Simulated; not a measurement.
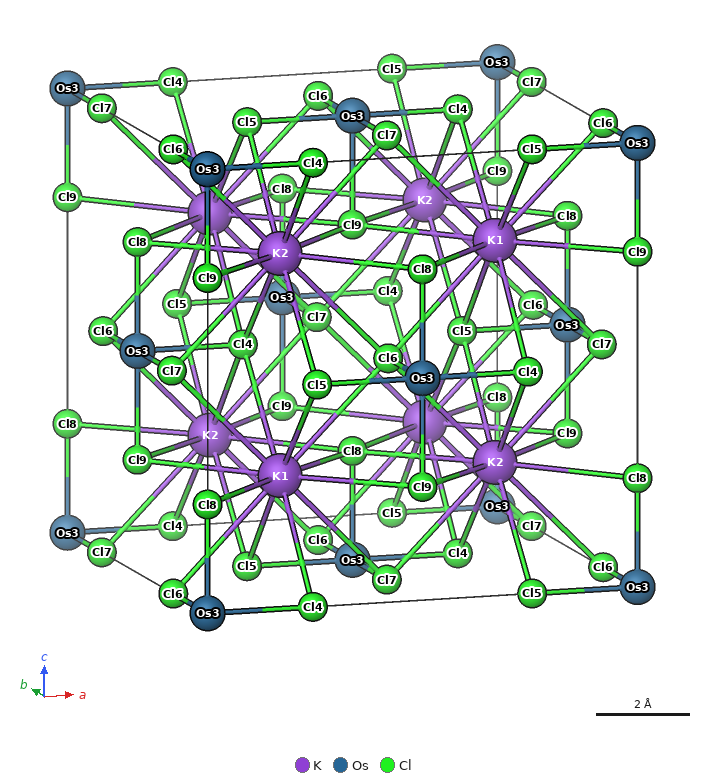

Figure 1. The structure (ball-and-stick view of the cell 4 times as large as that of the calculation, set on its symmetry axes, seen slightly off an axis; atoms are numbered from 1 in the order of the input).

# Two runs on K2OsCl6

System: K2OsCl6 (9 atoms in the cell).
Method of run A: DFT PBE+U+J, scalar-relativistic, plane waves, PAW, U = 3 eV, J = 0.5 eV on Os atom 3 d, spin-polarised.

The structure was built on a prototype by a generator; it need not be a known phase. Text and figures count atoms from 1; the logs count them from 0 in places.

### The input, run A
```yaml
crystal:
  lattice:
    - [0.0, 4.86450048, 4.86450048]
    - [4.86450048, 0.0, 4.86450048]
    - [4.86450048, 4.86450048, 0.0]
  atoms:
    - { symbol: K, position: [0.25, 0.25, 0.25] }
    - { symbol: K, position: [0.75, 0.75, 0.75] }
    - { symbol: Os, position: [0.0, 0.0, 0.0], spin: 4.0 }
    - { symbol: Cl, position: [0.755, 0.245, 0.245] }
    - { symbol: Cl, position: [0.245, 0.755, 0.755] }
    - { symbol: Cl, position: [0.245, 0.755, 0.245] }
    - { symbol: Cl, position: [0.755, 0.245, 0.755] }
    - { symbol: Cl, position: [0.245, 0.245, 0.755] }
    - { symbol: Cl, position: [0.755, 0.755, 0.245] }
basis:
  ecutwfc: 420
  ecutrho_ratio: 4
kpoints:
  mp_grid: { grid: [4, 4, 4] }
hamiltonian:
  xc: pbe
  hubbard:
    sites:
      - { site: 2, l: d, u: 3.0, j: 0.5, starting_ns: [{ spin: up, occupation_matrix: s2up }, { spin: down, occupation_matrix: s2down }] }
    occupation_matrices:
      s2up:
        matrix:
          - [0.97, 0.0, 0.0, 0.0, 0.0]
          - [0.0, 0.97, 0.0, 0.0, 0.0]
          - [0.0, 0.0, 0.97, 0.0, 0.0]
          - [0.0, 0.0, 0.0, 0.97, 0.0]
          - [0.0, 0.0, 0.0, 0.0, 0.02]
      s2down:
        matrix:
          - [0.02, 0.0, 0.0, 0.0, 0.0]
          - [0.0, 0.02, 0.0, 0.0, 0.0]
          - [0.0, 0.0, 0.02, 0.0, 0.0]
          - [0.0, 0.0, 0.0, 0.02, 0.0]
          - [0.0, 0.0, 0.0, 0.0, 0.02]
    ns_hold: { iters: 5 }
scf:
  occupations: { method: gaussian, width: 0.05 }
  lower_state_search: "off"
  max_iter: 150
output:
  forces: true
  stress: true
  eigenvalues: true
  populations: true
  hubbard: { sites: [{ site: 2, l: d }] }
magnetization:
  spin_polarized: true
```

Command:
```bash
dft run input.yaml --threads 4 --pin off --max-ram 6144MiB --backend cpu --events-out ev --progress --plain --runs-dir out
```

Hardware: 4 threads of Arm Neoverse V2, 24 GiB of memory available, shared host.

### Output, shortened to warnings, some set-up lines, iterations and results (run A)
```
Warning: crystal.symmetry: narrowed to the stabiliser of the occupation matrices — unitary ops 48 → 16; lowered by the specified shell (site 2, l: d); largest admitted image defect 8.9e-16, smallest excluded 9.5e-1 — at a splitting's scale: the group the occupation matrices' own texture admits
WARN: hamiltonian.hubbard: on 2 of 2 specified blocks the occupation matrix of this SCF's result fails the test of the specified filling. At site 2 ↑ (sites count from 0 in the list of atoms of the cell that this SCF solves) the least filled combination of the orbitals specified full has occupation 0.479, and the fullest combination of the orbitals specified empty has occupation 0.990; the …
Basis set: ecut = 420 eV, 4573 PW (Γ), exchange–correlation on 96×96×96 points (8 copies of the dense FFT grid, shifted against one another)
Symmetry: 16 space group operations
k-points: 13 of 64
Initial density: superposition of atomic densities (chi_scale 0.1, normalization cell, long waves kept (reshape's long-wave potential 0.01 eV rms))
[...]
SCF iter   1: F=—  HF=-20945.745079 eV  |F-HF|=—  |Δ(HF+E_count)|=         —  Δρ=4.07e-2 (↑4.07e-2 ↓3.82e-2)  dr2=7.83e0  dr2_m=2.21e0  M=2.626 μB ∫|m|=3.155 μB  β_m=0.30  …
SCF iter   2: F=—  HF=-20944.160091 eV  |F-HF|=—  |Δ(HF+E_count)|=    1.58e0  Δρ=3.10e-2 (↑2.95e-2 ↓3.10e-2)  dr2=3.83e0  dr2_m=1.39e0  M=2.210 μB ∫|m|=2.974 μB  β_m=0.30  …
SCF iter   3: F=—  HF=-20942.582945 eV  |F-HF|=—  |Δ(HF+E_count)|=    1.58e0  Δρ=1.96e-2 (↑1.83e-2 ↓1.96e-2)  dr2=4.22e-1  dr2_m=7.04e-1  M=2.221 μB ∫|m|=2.967 μB  β_m=0.30  …
SCF iter   4: F=—  HF=-20942.549427 eV  |F-HF|=—  |Δ(HF+E_count)|=   3.35e-2  Δρ=1.46e-2 (↑1.40e-2 ↓1.46e-2)  dr2=1.77e-1  dr2_m=3.95e-1  M=2.147 μB ∫|m|=2.930 μB  β_m=0.30  …
SCF iter   5: F=—  HF=-20942.544144 eV  |F-HF|=—  |Δ(HF+E_count)|=   5.28e-3  Δρ=1.07e-2 (↑1.07e-2 ↓9.67e-3)  dr2=7.86e-3  dr2_m=2.16e-1  M=2.126 μB ∫|m|=2.918 μB  β_m=0.30  …
[... 6 lines ...]
SCF iter  12: F=—  HF=-20945.568126 eV  |F-HF|=—  |Δ(HF+E_count)|=   1.21e-4  Δρ=1.11e-4 (↑6.51e-5 ↓1.11e-4)  dr2=2.80e-5  dr2_m=1.34e-5  M=2.000 μB ∫|m|=2.184 μB  β_m=0.85  …
SCF iter  13: F=—  HF=-20945.567958 eV  |F-HF|=—  |Δ(HF+E_count)|=   1.68e-4  Δρ=1.75e-5 (↑1.08e-5 ↓1.75e-5)  dr2=1.26e-6  dr2_m=2.48e-7  M=2.000 μB ∫|m|=2.179 μB  β_m=0.81  …
SCF iter  14: F=-20945.567958 eV  HF=-20945.567958 eV  |F-HF|=5.45e-8  |Δ(HF+E_count)|=   3.66e-7  Δρ=3.19e-6 (↑2.38e-6 ↓3.19e-6)  dr2=6.78e-8  dr2_m=8.27e-9  M=2.000 μB …
SCF iter  15: F=-20945.567958 eV  HF=-20945.567958 eV  |F-HF|=1.65e-9  |Δ(HF+E_count)|=   6.88e-8  Δρ=6.50e-7 (↑5.71e-7 ↓6.50e-7)  dr2=7.63e-9  dr2_m=7.59e-11  M=2.000 μB …
SCF 1 converged in 15 iterations: F = -20945.567958 eV  dr2 = 7.63e-9
SCF converged after 15 iterations
Magnetization: 2.0000 μB (39.0000 up, 37.0000 down)
Absolute magnetization: 2.1766 μB (∫|ρ↑−ρ↓|, with the PAW one-centre terms)
Spin contamination: 0.0066 ħ² per cell (⟨S²⟩ above its minimum at these occupations)
Per-site moments (μB) at R_I (Å): [(0.0032079886919639173, 1.4190269079623912), (0.0032079886919637907, 1.4190269079623912), (1.2692581793184845, 0.9832371595200001), (0.030442255175998995, 0.9832371595200001), (0.03044225517599895, 0.9832371595200001), (0.03044225517599897, 0.9832371595200001), …
Free energy (F): -20945.567958 eV
Harris-Foulkes:  -20945.567958 eV  (|F-HF|=1.65e-9)
Internal energy: -20945.567958 eV  (E = F + TS)
E sigma→0 (E₀):  -20945.567958 eV
Fermi energy:    4.552954 eV
--- Per-component energies (eV) ---
  E_band       = -684.665508
  E_kinetic    = 2034.722075
  E_local      = -4988.149514  (includes V_loc(G=0)·N_el)
  E_nonlocal   = 193.623082
  E_hartree    = 1835.153858
  E_xc         = -1178.059583
  E_vxc        = -1343.422547  (∫ρ·V_xc dr)
  E_hubbard    = 1.677140  (on-site DFT+U / exact-exchange correction)
  E_vhub       = -4.562365  (the Hubbard potential's part of the band-sum identity)
  E_paw        = -14530.319732  (= ΣΔE_a)
  E_vpaw       = -247.187119  (= ΣTr[D̂ρ^β])
  E_aug_tail   = 0.000473  (compensation charges beyond the density's cutoff)
  E_ewald      = -4314.215758
  E_smearing   = -0.000000  (= −TS)
  E_closure    = 0.000000  (closes the sum)
  Σ components = -20945.567958   (vs F -20945.567958, Δ=0.00e0)
--- DFT+U+J on-site energies (Liechtenstein; fll double counting; per corrected site; eV) ---
  site 2 (l=d): U=3.0000  J=0.5000  Tr N=6.3333  E_int=48.595304  E_dc=46.918164  E_U=1.677140
--- Specified on-site occupations, and those of the state reported ---
  electrons in the specified blocks: 4.0000 specified, 6.3333 found
  site 2 (l=d) ↑: largest change of an orbital's occupation 0.9698; electrons 3.9000 specified, 3.9636 found; spectral distance 0.6511
  site 2 (l=d) ↓: largest change of an orbital's occupation 0.9673; electrons 0.1000 specified, 2.3697 found; spectral distance 1.1882
--- Forces (eV/Å), atoms counted from 1 ---
  atom   1  K      0.00000000    -0.00000000     0.00000000
  atom   2  K     -0.00000000     0.00000000     0.00000000
  atom   3  Os    -0.00000000     0.00000000    -0.00000000
  atom   4  Cl    -0.40497906     0.00000000     0.00000000
  atom   5  Cl     0.40497906     0.00000000     0.00000000
  atom   6  Cl     0.00000000    -0.40497906     0.00000000
  atom   7  Cl     0.00000000     0.40497906     0.00000000
[...]
```

The input of run B differs as follows (lines with − go, lines with + come):
```diff
-    - { symbol: Os, position: [0.0, 0.0, 0.0], spin: 4.0 }
+    - { symbol: Os, position: [0.0, 0.0, 0.0], spin: 0.3 }
-          - [0.0, 0.0, 0.97, 0.0, 0.0]
-          - [0.0, 0.0, 0.0, 0.97, 0.0]
+          - [0.0, 0.0, 0.02, 0.0, 0.0]
+          - [0.0, 0.0, 0.0, 0.02, 0.0]
-          - [0.0, 0.02, 0.0, 0.0, 0.0]
+          - [0.0, 0.97, 0.0, 0.0, 0.0]
-          - [0.0, 0.0, 0.0, 0.02, 0.0]
+          - [0.0, 0.0, 0.0, 0.97, 0.0]
```

How does run B compare with run A?

The energy is the same within 0.01 meV per atom. The SCF takes 14 iterations against 15. The irreducible k-points go from 13 to 18.

### Output, shortened to warnings, some set-up lines, iterations and results (run B)
```
Warning: crystal.symmetry: narrowed to the stabiliser of the occupation matrices — unitary ops 48 → 8; lowered by the specified shell (site 2, l: d); largest admitted image defect 4.4e-16, smallest excluded 7.1e-1 — at a splitting's scale: the group the occupation matrices' own texture admits
WARN: hamiltonian.hubbard: on 2 of 2 specified blocks the occupation matrix of this SCF's result fails the test of the specified filling. At site 2 ↑ (sites count from 0 in the list of atoms of the cell that this SCF solves) the least filled combination of the orbitals specified full has occupation 0.487, and the fullest combination of the orbitals specified empty has occupation 0.992; the …
Basis set: ecut = 420 eV, 4573 PW (Γ), exchange–correlation on 96×96×96 points (8 copies of the dense FFT grid, shifted against one another)
Symmetry: 8 space group operations
k-points: 18 of 64
Initial density: superposition of atomic densities (chi_scale 0.1, normalization cell, long waves kept (reshape's long-wave potential 0.01 eV rms))
[...]
SCF iter   1: F=—  HF=-20945.417941 eV  |F-HF|=—  |Δ(HF+E_count)|=         —  Δρ=2.63e-2 (↑2.43e-2 ↓2.63e-2)  dr2=7.64e0  dr2_m=1.14e-1  M=0.700 μB ∫|m|=0.959 μB  β_m=1.00  …
SCF iter   2: F=—  HF=-20944.275769 eV  |F-HF|=—  |Δ(HF+E_count)|=    1.14e0  Δρ=2.03e-2 (↑1.78e-2 ↓2.03e-2)  dr2=4.77e0  dr2_m=1.26e-1  M=1.347 μB ∫|m|=1.633 μB  β_m=1.00  …
SCF iter   3: F=—  HF=-20942.307348 eV  |F-HF|=—  |Δ(HF+E_count)|=    1.97e0  Δρ=1.08e-2 (↑1.08e-2 ↓9.88e-3)  dr2=7.14e-1  dr2_m=1.27e-1  M=1.900 μB ∫|m|=2.188 μB  β_m=1.00  …
SCF iter   4: F=—  HF=-20942.114829 eV  |F-HF|=—  |Δ(HF+E_count)|=   1.93e-1  Δρ=3.85e-3 (↑3.67e-3 ↓3.85e-3)  dr2=1.06e-1  dr2_m=1.03e-2  M=2.000 μB ∫|m|=2.326 μB  β_m=1.00  …
SCF iter   5: F=—  HF=-20942.107780 eV  |F-HF|=—  |Δ(HF+E_count)|=   7.05e-3  Δρ=1.52e-3 (↑1.47e-3 ↓1.52e-3)  dr2=1.13e-2  dr2_m=2.36e-4  M=2.000 μB ∫|m|=2.344 μB  β_m=0.30  …
[... 5 lines ...]
SCF iter  11: F=—  HF=-20945.568199 eV  |F-HF|=—  |Δ(HF+E_count)|=   1.10e-3  Δρ=1.33e-4 (↑1.20e-4 ↓1.33e-4)  dr2=3.20e-4  dr2_m=3.46e-6  M=2.000 μB ∫|m|=2.179 μB  β_m=0.72  …
SCF iter  12: F=—  HF=-20945.568149 eV  |F-HF|=—  |Δ(HF+E_count)|=   5.03e-5  Δρ=3.66e-5 (↑3.54e-5 ↓3.66e-5)  dr2=5.17e-6  dr2_m=2.01e-6  M=2.000 μB ∫|m|=2.179 μB  β_m=0.84  …
SCF iter  13: F=—  HF=-20945.567958 eV  |F-HF|=—  |Δ(HF+E_count)|=   1.91e-4  Δρ=5.36e-6 (↑5.36e-6 ↓4.89e-6)  dr2=1.14e-7  dr2_m=4.15e-8  M=2.000 μB ∫|m|=2.179 μB  β_m=0.90  …
SCF iter  14: F=-20945.567958 eV  HF=-20945.567958 eV  |F-HF|=1.41e-8  |Δ(HF+E_count)|=   1.65e-7  Δρ=1.14e-6 (↑9.81e-7 ↓1.14e-6)  dr2=1.56e-8  dr2_m=5.79e-10  M=2.000 μB …
SCF 1 converged in 14 iterations: F = -20945.567958 eV  dr2 = 1.56e-8
SCF converged after 14 iterations
Magnetization: 2.0000 μB (39.0000 up, 37.0000 down)
Absolute magnetization: 2.1766 μB (∫|ρ↑−ρ↓|, with the PAW one-centre terms)
Spin contamination: 0.0066 ħ² per cell (⟨S²⟩ above its minimum at these occupations)
Per-site moments (μB) at R_I (Å): [(0.0032080369150845147, 1.4190269079623912), (0.0032080369150845325, 1.4190269079623912), (1.2692707791529219, 0.9832371595200001), (0.030441249099768756, 0.9832371595200001), (0.030441249099768777, 0.9832371595200001), (0.059044184930995516, 0.9832371595200001), …
Free energy (F): -20945.567958 eV
Harris-Foulkes:  -20945.567958 eV  (|F-HF|=1.41e-8)
Internal energy: -20945.567958 eV  (E = F + TS)
E sigma→0 (E₀):  -20945.567958 eV
Fermi energy:    4.552945 eV
--- Per-component energies (eV) ---
  E_band       = -684.667649
  E_kinetic    = 2034.723123
  E_local      = -4988.153516  (includes V_loc(G=0)·N_el)
  E_nonlocal   = 193.623425
  E_hartree    = 1835.156967
  E_xc         = -1178.059777
  E_vxc        = -1343.422775  (∫ρ·V_xc dr)
  E_hubbard    = 1.677141  (on-site DFT+U / exact-exchange correction)
  E_vhub       = -4.562357  (the Hubbard potential's part of the band-sum identity)
  E_paw        = -14530.320037  (= ΣΔE_a)
  E_vpaw       = -247.187402  (= ΣTr[D̂ρ^β])
  E_aug_tail   = 0.000473  (compensation charges beyond the density's cutoff)
  E_ewald      = -4314.215758
  E_smearing   = -0.000000  (= −TS)
  E_closure    = 0.000000  (closes the sum)
  Σ components = -20945.567958   (vs F -20945.567958, Δ=0.00e0)
--- DFT+U+J on-site energies (Liechtenstein; fll double counting; per corrected site; eV) ---
  site 2 (l=d): U=3.0000  J=0.5000  Tr N=6.3333  E_int=48.595473  E_dc=46.918332  E_U=1.677141
--- Specified on-site occupations, and those of the state reported ---
  electrons in the specified blocks: 4.0000 specified, 6.3333 found
  site 2 (l=d) ↑: largest change of an orbital's occupation 0.9722; electrons 2.0000 specified, 3.9637 found; spectral distance 1.1802
  site 2 (l=d) ↓: largest change of an orbital's occupation 0.4985; electrons 2.0000 specified, 2.3697 found; spectral distance 0.7023
--- Forces (eV/Å), atoms counted from 1 ---
  atom   1  K      0.00000000     0.00000000     0.00000000
  atom   2  K      0.00000000     0.00000000     0.00000000
  atom   3  Os     0.00000000     0.00000000    -0.00000000
  atom   4  Cl    -0.40496981     0.00000000     0.00000000
  atom   5  Cl     0.40496981     0.00000000     0.00000000
  atom   6  Cl     0.00000000    -0.73766781     0.00000000
  atom   7  Cl     0.00000000     0.73766781     0.00000000
[...]
```

### The two runs side by side

| quantity | run A | run B |
| --- | --- | --- |
| outcome | converged | converged |
| free energy per atom (eV) | −2327.2853 | −2327.2853 |
| gap on the mesh (eV) | 0.64 | 0.64 |
| net moment of the cell (μB) | 2.00 | 2.00 |
| absolute moment of the cell (μB) | 2.18 | 2.18 |
| pressure (GPa) | 0.27 | 0.27 |
| largest force (eV/Å) | 0.738 | 0.738 |
| SCF iterations | 15 | 14 |
| irreducible k-points | 13 | 18 |
| plane waves at Γ | 4573 | 4573 |
| wall time (shared host) | 8 s | 9.8 s |

For both runs: Warnings: the typed occupations were not kept; the occupation matrices lower the symmetry. Spin–orbit coupling is left out, which matters for Os.
